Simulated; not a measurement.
## Electronic structure of LuH2 in real space

```xyz
6
Lattice="3.5273 0.0000 0.0000 -1.7636 3.0547 0.0000 0.0000 0.0000 6.1737" Properties=species:S:1:pos:R:3 pbc="T T T"
Lu    0.0000    2.0365    0.0838
Lu    1.7637    1.0182    3.1706
H     0.0000    0.0000    2.6546
H     0.0000    0.0000    5.7414
H     0.0000    2.0365    4.0953
H     1.7637    1.0182    1.0085
```

Space group P6₃mc; a generated structure, not necessarily the stable one.

Theory: DFT PBE, scalar-relativistic, plane waves, PAW.

The density is the valence pseudo-density of a PAW calculation; it isn't the true density close to the nuclei.

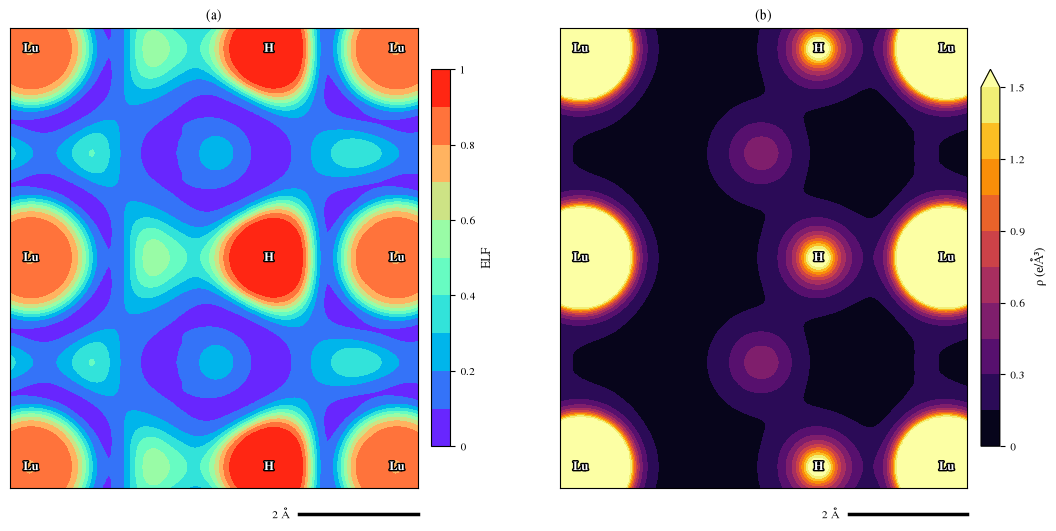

Figure 1. (a) ELF; (b) valence pseudo-density on the (11̄0) plane of the conventional cell.

> Interpret the plot.

The plane passes through Lu and H nuclei. Lu–H (2.16 Å): ρ at the midpoint is about 0.42 e/Å³; the ELF climbs to about 1 towards the hydrogen. Between the atoms the lowest density in this plane is 0.07 e/Å³. The features right at Lu lie inside the PAW spheres, where the map follows smoothed inner orbitals and isn't to be read closely.

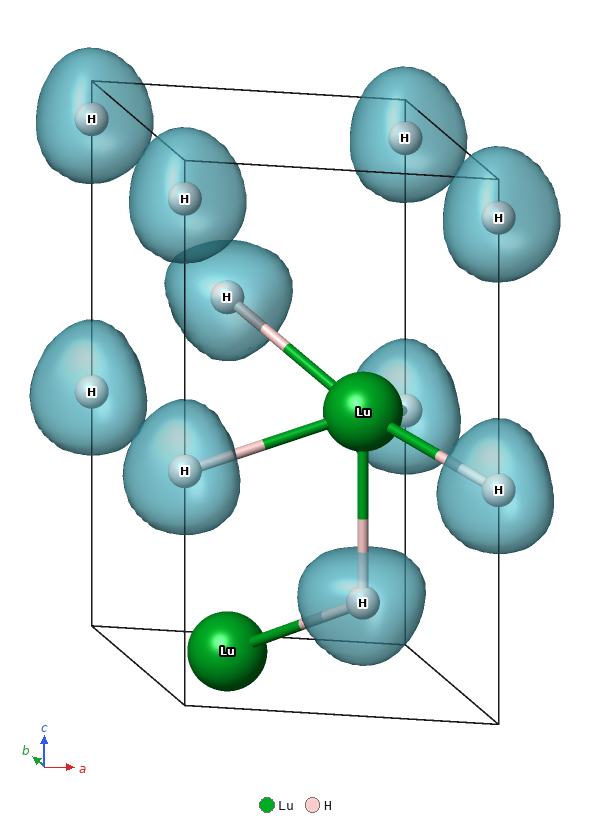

Figure 2. Isosurface of the ELF at 0.85 (cyan), seen slightly off an axis. Only the valence region is drawn (cores and ρ < 0.01 e/Å³ removed). Sticks mark near contacts.

> Where are the electrons localised?

At this value the surface marks out four regions around hydrogen nuclei, counted in one cell of 6 atoms. Regions shared between cells count once. Profiles from the grid: Lu–H (2.10 Å): the ELF climbs to about 1 towards the hydrogen.

> Metal or insulator at this level of theory?

It has no gap at the Fermi level at this level of theory.

Time and hardware: the PBE cell relaxation behind this (6 atoms in its input) took 4.6 min of wall time on one thread of Intel Xeon at 2.5 GHz (Skylake/Cascade Lake), with a peak memory of 0.44 GiB. The command was `dft run input.yaml --threads 1 --pin off --max-ram 2560MiB --backend cpu --events-out ev --progress --plain --runs-dir out`. The host was shared, and the program was a development build.
